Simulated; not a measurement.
# Geometry relaxation of W$_{2}$B$_{5}$ (part 2 of 2)

The same run, continued: W$_{2}$B$_{5}$ (P6/mmm, 7 atoms in the cell); DFT PBE, scalar-relativistic, plane waves, PAW, no spin polarisation; cutoff 420 eV, 12×12×8 k-mesh, Gaussian smearing of 0.1 eV. The structure was made by a generator, so it may or may not be a known phase.

Geometry of the input (Å; fractional positions):
```
4.1937  0.0000  0.0000
-2.0968  3.6318  0.0000
0.0000  0.0000  5.2400
B  0.5000  0.0000  0.5000
B  0.0000  0.5000  0.5000
B  0.5000  0.5000  0.5000
B  0.3333  0.6667  0.0000
B  0.6667  0.3333  0.0000
W  0.0000  0.0000  0.5000
W  0.0000  0.0000  0.0000
```

```
basis re-selected at this cell: Δ(F+E_penalty+E_count) = -1.797e-4 eV, ΔP = +0.001 GPa vs the last step (what re-selecting the basis moved, of the pressure what is left beyond the Pulay correction that the steps carried, after the strain that the cell walked since its last selection, with what the two solves' SCF thresholds leave and, on support functions, any second-order correction that the steps lacked; it is no measure of the basis error at this ecutwfc). This SCF's stress stands 3.68e-2 GPa from its target on what of the cell is left free (relax.cell.stress_tol is 5.00e-2 GPa) and its largest allowed force component is 4.44e-16 eV/Å (relax.f_tol is 1.00e-2 eV/Å): within both
SCF converged after 7 iterations
Free energy (F): -21540.108174 eV
Harris-Foulkes:  -21540.108174 eV  (|F-HF|=1.46e-11)
Internal energy: -21540.094902 eV  (E = F + TS)
E sigma→0 (E₀):  -21540.101538 eV
Entropy (-TS):   -0.013272 eV (-1.896 meV/atom)
Fermi energy:    12.682262 eV
--- Per-component energies (eV) ---
  E_band       = -316.692555
  E_kinetic    = 1117.014926
  E_local      = -2226.435980  (includes V_loc(G=0)·N_el)
  E_nonlocal   = 66.620341
  E_hartree    = 823.468652
  E_xc         = -685.912645
  E_vxc        = -657.030097  (∫ρ·V_xc dr)
  E_paw        = -17518.115545  (= ΣΔE_a)
  E_vpaw       = -263.798937  (= ΣTr[D̂ρ^β])
  E_aug_tail   = -0.000113  (compensation charges beyond the density's cutoff)
  E_ewald      = -3116.734538
  E_smearing   = -0.013272  (= −TS)
  E_closure    = -0.000000  (closes the sum)
  Σ components = -21540.108174   (vs F -21540.108174, Δ=0.00e0)
--- Forces (eV/Å), atoms counted from 1 ---
  atom   1  B     -0.00000000     0.00000000     0.00000000
  atom   2  B     -0.00000000     0.00000000     0.00000000
  atom   3  B      0.00000000    -0.00000000     0.00000000
  atom   4  B     -0.00000000     0.00000000     0.00000000
  atom   5  B      0.00000000    -0.00000000    -0.00000000
  atom   6  W      0.00000000     0.00000000     0.00000000
  atom   7  W      0.00000000     0.00000000     0.00000000
  max |Σ_I F_I| component: 2.59e-16 eV/Å
--- Stress (GPa, compression-positive) ---
       -0.021368       0.000000       0.000000
        0.000000      -0.021368      -0.000000
        0.000000      -0.000000      -0.036789
  P = ⅓ Tr σ = -0.0265 GPa (-0.265 kbar)
--- Band table (eV; the first three rows and the last of 95) ---
  k-point 0: bands = ["-61.0921", "-60.0136", "-25.7460", "-25.2879", "-25.2879", "-24.5958", "-24.5958", "-24.1619", "0.4544", "3.9638", "7.3211", "7.3211", "7.4730", "7.5718", "9.0447", "9.1947", "9.1947", "10.6954", "10.6954", "11.3049", "11.3049", "12.0855", "15.6569", "15.6953", "15.6953", "15.7525", "15.7525", "15.9554", "15.9554"]
  k-point 1: bands = ["-61.0918", "-60.0140", "-25.7125", "-25.2869", "-25.2869", "-24.5970", "-24.5970", "-24.2022", "0.5112", "3.7397", "7.3695", "7.3695", "7.4862", "7.9071", "9.0987", "9.0987", "9.2389", "10.7326", "10.7326", "11.3696", "11.3696", "11.9840", "15.3294", "15.3294", "15.8296", "15.8856", "15.8856", "16.0441", "16.1001"]
  k-point 2: bands = ["-61.0911", "-60.0148", "-25.6236", "-25.2844", "-25.2844", "-24.5999", "-24.5999", "-24.3074", "0.6671", "3.2602", "7.5094", "7.5094", "7.5188", "8.7076", "8.8497", "8.8497", "9.7750", "10.8042", "10.8042", "11.5871", "11.5871", "11.7627", "14.6799", "14.6799", "15.1726", "16.1903", "16.1903", "16.2150", "16.2150"]
  k-point 94: bands = ["-61.0899", "-60.0163", "-25.4650", "-25.2934", "-25.2934", "-24.6027", "-24.6027", "-24.4840", "3.8297", "3.8297", "5.4273", "5.4273", "5.4539", "7.5830", "9.4796", "9.4796", "10.7319", "10.7319", "11.9040", "12.0156", "12.0156", "12.2149", "12.5202", "12.5202", "16.1970", "16.1970", "16.4980", "17.2469", "17.4043"]
--- Relaxed structure (3 steps of the walk, 2 accepted, 1 SCFs on fresh bases) ---
  F+E_penalty+E_count = -21540.10817389 eV   max|allowed force component| = 4.441e-16 eV/Å   (the final SCF, on the basis selected at the relaxed cell)
  cell:  # Å, volume = 79.9515 Å³
    - [4.187034782220123, -2.8821705388252432e-11, -1.8086331748208916e-30]
    - [-2.0935173910851015, 3.6260784879460823, 2.2752964210605856e-19]
    - [-1.5626441717406405e-34, 3.2827587886045204e-19, 5.266021028580391]
  atoms:
    - { symbol: B, position: [0.49999999999999994, 1.098831800587761e-27, 0.49999999999999994] }
    - { symbol: B, position: [-2.2632982156143813e-20, 0.49999999999999983, 0.49999999999999994] }
    - { symbol: B, position: [0.5, 0.4999999999999999, 0.49999999999999994] }
    - { symbol: B, position: [0.33333333333333326, 0.6666666666666665, -1.8657446336251347e-34] }
    - { symbol: B, position: [0.6666666666666667, 0.3333333333333332, 2.0162079105303875e-34] }
    - { symbol: W, position: [3.3101920919155616e-35, 6.018531076210112e-36, 0.49999999999999994] }
    - { symbol: W, position: [3.1292922888713024e-35, 1.0100759553505508e-35, 1.448908652612274e-70] }
```

### Trajectory as extended XYZ (Å, eV, eV/Å), 4 frames, from step=1 to step=4
```
7
Lattice="4.1937 0.0000 0.0000 -2.0968 3.6318 0.0000 0.0000 0.0000 5.2400" Properties=species:S:1:pos:R:3:forces:R:3 step=1 energy=-21540.10526 pressure_GPa=-0.16
B     2.0968    0.0000    2.6200    0.0000   0.0000   0.0000
B    -1.0484    1.8159    2.6200    0.0000   0.0000   0.0000
B     1.0484    1.8159    2.6200    0.0000   0.0000   0.0000
B     0.0000    2.4212    0.0000    0.0000   0.0000   0.0000
B     2.0968    1.2106    0.0000    0.0000   0.0000   0.0000
W     0.0000    0.0000    2.6200    0.0000   0.0000   0.0000
W     0.0000    0.0000    0.0000    0.0000   0.0000   0.0000
7
Lattice="4.1869 0.0000 0.0000 -2.0934 3.6260 0.0000 0.0000 0.0000 5.3021" Properties=species:S:1:pos:R:3:forces:R:3 step=2 energy=-21540.10324 pressure_GPa=-0.83 accepted=F
B     2.0934    0.0000    2.6510    0.0000   0.0000   0.0000
B    -1.0467    1.8130    2.6510    0.0000   0.0000   0.0000
B     1.0467    1.8130    2.6510    0.0000   0.0000   0.0000
B     0.0000    2.4173    0.0000    0.0000   0.0000   0.0000
B     2.0934    1.2087    0.0000    0.0000   0.0000   0.0000
W     0.0000    0.0000    2.6510    0.0000   0.0000   0.0000
W     0.0000    0.0000    0.0000    0.0000   0.0000   0.0000
7
Lattice="4.1870 0.0000 0.0000 -2.0935 3.6261 0.0000 0.0000 0.0000 5.2660" Properties=species:S:1:pos:R:3:forces:R:3 step=3 energy=-21540.10799 pressure_GPa=-0.03
B     2.0935    0.0000    2.6330    0.0000   0.0000   0.0000
B    -1.0468    1.8130    2.6330    0.0000   0.0000   0.0000
B     1.0468    1.8130    2.6330    0.0000   0.0000   0.0000
B     0.0000    2.4174    0.0000    0.0000   0.0000   0.0000
B     2.0935    1.2087    0.0000    0.0000   0.0000   0.0000
W     0.0000    0.0000    2.6330    0.0000   0.0000   0.0000
W     0.0000    0.0000    0.0000    0.0000   0.0000   0.0000
7
Lattice="4.1870 0.0000 0.0000 -2.0935 3.6261 0.0000 0.0000 0.0000 5.2660" Properties=species:S:1:pos:R:3:forces:R:3 step=4 energy=-21540.10817 pressure_GPa=-0.03
B     2.0935    0.0000    2.6330    0.0000   0.0000   0.0000
B    -1.0468    1.8130    2.6330    0.0000   0.0000   0.0000
B     1.0468    1.8130    2.6330    0.0000   0.0000   0.0000
B     0.0000    2.4174    0.0000    0.0000   0.0000   0.0000
B     2.0935    1.2087    0.0000    0.0000   0.0000   0.0000
W     0.0000    0.0000    2.6330    0.0000   0.0000   0.0000
W     0.0000    0.0000    0.0000    0.0000   0.0000   0.0000
```

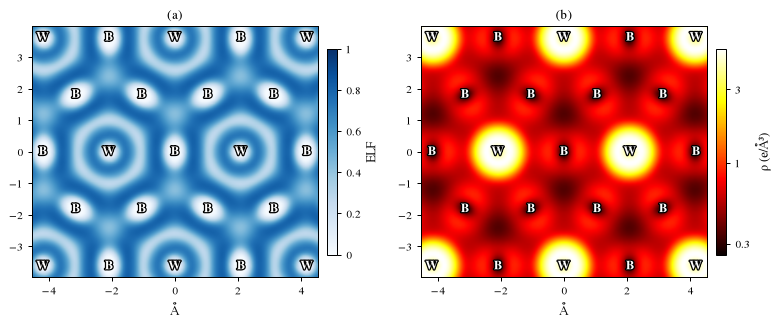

Fig. 1: (a) ELF; (b) valence charge density (pseudo) on the (001) plane of the conventional cell. Atoms in the plane: B and W. B–W (2.09 Å): ρ is about 0.81 e/Å³ halfway; the ELF is about 0.30 at the midpoint. Away from the nuclei the density in this plane falls to 0.36 e/Å³ at its lowest. The strong features right at W lie inside the PAW spheres (semicore, d or f shells) and say nothing about bonding. The fields are those of the smooth PAW valence density.

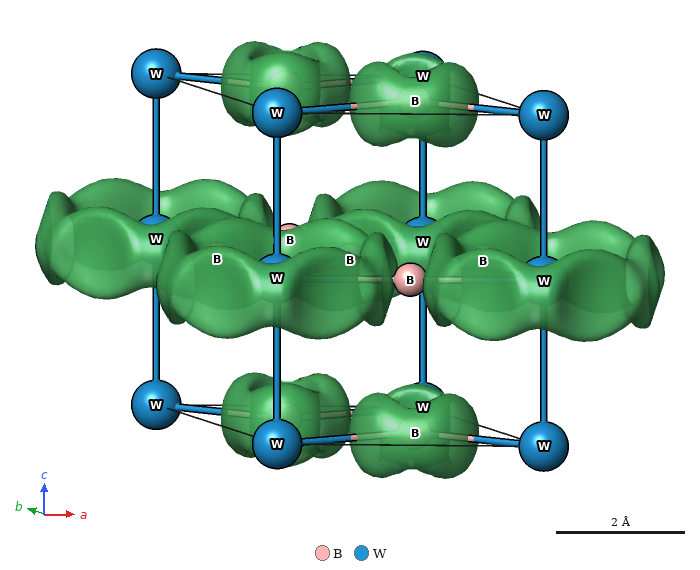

Fig. 2: Isosurface of the electron localisation function at 0.65 (green), seen at an oblique angle. Core shells and regions of very low density are left out. Sticks mark near contacts. The outline is the cell set on symmetry axes. Along the contacts the grid gives the following. B–W (2.09 Å): the ELF is about 0.30 at the midpoint. W–W (2.63 Å): the ELF is about 0.45 at the midpoint (no localised pair between them).

### Results in brief

```json
{"quantity": "outcome", "value": "converged"}
{"quantity": "space group (tolerance 0.01 Å)", "value": "P6/mmm (191)"}
{"quantity": "electrons treated", "value": "43"}
{"quantity": "free energy", "value": "−21540.1082 eV"}
{"quantity": "Fermi energy", "value": "12.682 eV"}
{"quantity": "gap on the k-point mesh", "value": "none (metallic)"}
{"quantity": "pressure", "value": "−0.03 GPa"}
{"quantity": "final volume", "value": "79.95 Å³"}
{"quantity": "largest force (length of the vector) at the end", "value": "under 0.001 eV/Å"}
{"quantity": "final cell", "value": "a = 4.187 Å, b = 4.187 Å, c = 5.266 Å, α = 90.00°, β = 90.00°, γ = 120.00°"}
{"quantity": "wall time", "value": "50 s"}
{"quantity": "peak memory", "value": "0.45 GiB"}
```

### Remarks

Spin–orbit coupling is left out, which matters for W.
